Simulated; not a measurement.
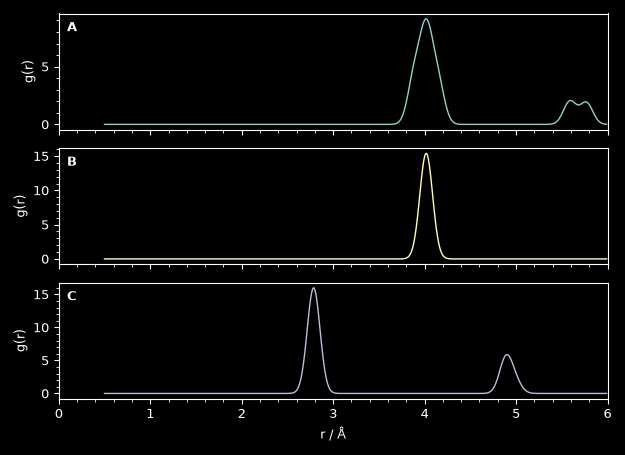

Element-resolved g(r), computed from the atomic positions of CdBr₂, each distance broadened by a Gaussian of σ = 0.07 Å. Structure used: coordinates from a relaxation with the program, DFT, PAW plane waves, r2scan; the starting structure was generated, so it need not be a known form of this composition.

```xyz
6
Lattice="6.9531 0.0000 0.0000 0.0000 4.0170 0.0000 -2.3255 0.0000 6.5530" Properties=species:S:1:pos:R:3 pbc="T T T"
Cd    2.3138    2.0085    3.2765
Br   -0.0040    2.0085    4.8363
Br    1.1551    0.0000    1.7167
Cd   -1.1628    0.0000    3.2765
Br    3.4725    0.0000    4.8363
Br    4.6316    2.0085    1.7167
```

Which pair of elements belongs to which panel?

panel A is Br–Br (first distance 3.89 Å); panel B is Cd–Cd (first distance 4.02 Å); panel C is Cd–Br (first distance 2.79 Å).

Tabulate the first and second shells, merging distances less than 0.12 Å apart and averaging over sites.

| pair | first shell (Å) | neighbours in it | second shell (Å) | neighbours in the second |
| --- | --- | --- | --- | --- |
| Br–Br | 3.89 | 3 Br per Br | 4.02 | 6 |
| Cd–Cd | 4.02 | 6 Cd per Cd | beyond the range | – |
| Cd–Br | 2.79 | 6 Br per Cd | 4.89–4.99 | 8 |

The run behind this (6 atoms in its input) took 2.4 min on 2 threads of Arm Neoverse V2. Command: `dft run input.yaml --threads 2 --pin off --max-ram 3584MiB --backend cpu --events-out ev --progress --plain --runs-dir out`. The host was shared, and the program was a development build.
